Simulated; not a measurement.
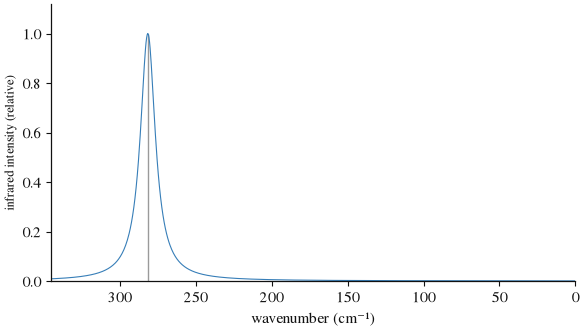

How it was computed, with an electronic-structure code: perturbation theory at the zone centre of a relaxed insulator, optical modes (intensities summed over a level), dielectric tensors and Born charges, a negative frequency is imaginary, spin-unpolarised plane waves. Level: PBEsol.

- periodic directions: 3
- potentials: PAW
- wave cutoff: 420 eV
- k mesh: 9×9×4

Starting cell:
```cif
data_structure
_symmetry_space_group_name_H-M 'P 1'
_symmetry_Int_Tables_number 1
_cell_length_a 3.2707
_cell_length_b 3.2707
_cell_length_c 5.2074
_cell_angle_alpha 90.000
_cell_angle_beta 90.000
_cell_angle_gamma 120.000
_cell_volume 48.24
loop_
_atom_site_label
_atom_site_type_symbol
_atom_site_fract_x
_atom_site_fract_y
_atom_site_fract_z
_atom_site_occupancy
Be1 Be 0.00000 0.00000 0.00000 1
Be2 Be 0.00000 0.00000 0.50000 1
S1 S 0.33333 0.66667 0.25000 1
S2 S 0.66667 0.33333 0.75000 1
```

Figure. Infrared spectrum of the zone-centre phonons for BeS, space group P6_3/mmc (No. 194) (cell built by us, not taken from a database). Lines are broadened by Lorentzians of 12 cm⁻¹ full width; the spectrum is scaled to its strongest line. These are zero-field (TO) frequencies; inactive modes don't show. Modes with imaginary frequency are left out of the spectrum.

Three modes are imaginary, the softest at 176.7i cm⁻¹, so the structure is dynamically unstable. The strongest infrared line is at 281.5 cm⁻¹, the only infrared-active level among the modes of real frequency.

Note: response not fully shown to be converged on the k mesh.

Run time: the PBEsol phonon run behind this took 34 s (wall time) on 2 threads of Arm Neoverse V1, with a peak memory of 0.6 GiB. Command: `dft run input.yaml --threads 2 --pin off --max-ram 2211MiB --backend cpu --events-out ev --progress --plain --runs-dir out`. The host was shared, so the time is rough. The program was a development build.
